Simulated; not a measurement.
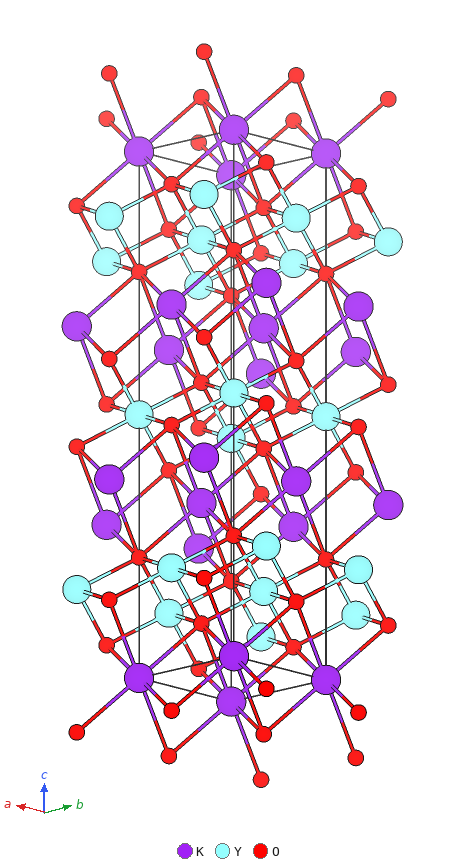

Structure drawing (ball-and-stick), viewed from a general direction. Atoms at the boundary of the conventional unit cell (the box) are drawn once for each face, edge or corner they touch. Atoms outside the box are added where they are bonded to one inside.

KYO2, space group R-3m (No. 166), a = 3.46 Å, b = 3.46 Å, c = 18.58 Å, α = 90.00°, β = 90.00°, γ = 120.00°.

Level of theory and settings: G0W0 on PBE, plane waves, PAW, a 420 eV plane-wave basis, k-points about 0.53 Å⁻¹ apart, no spin polarisation.

> Classify it as metallic or gapped, with the value.

An insulator with a GW gap of 5.81 eV on the k-mesh; by the Kohn–Sham levels that the GW step starts from, with a gap of 4.05 eV, indirect; the smallest direct gap is 4.29 eV.

The cell started as a structure type filled with these elements by a generator (whether the compound takes this form wasn't checked). Earlier steps of the study may have refined or changed the cell and positions. A calculation with the program used it as input.

Timing: the run behind this (4 atoms in its input) needed 90 s (wall time) on 2 threads of Intel Xeon 6975P-C (Granite Rapids), with a peak memory of 0.84 GiB. The host was shared with other jobs. The program was a development build.
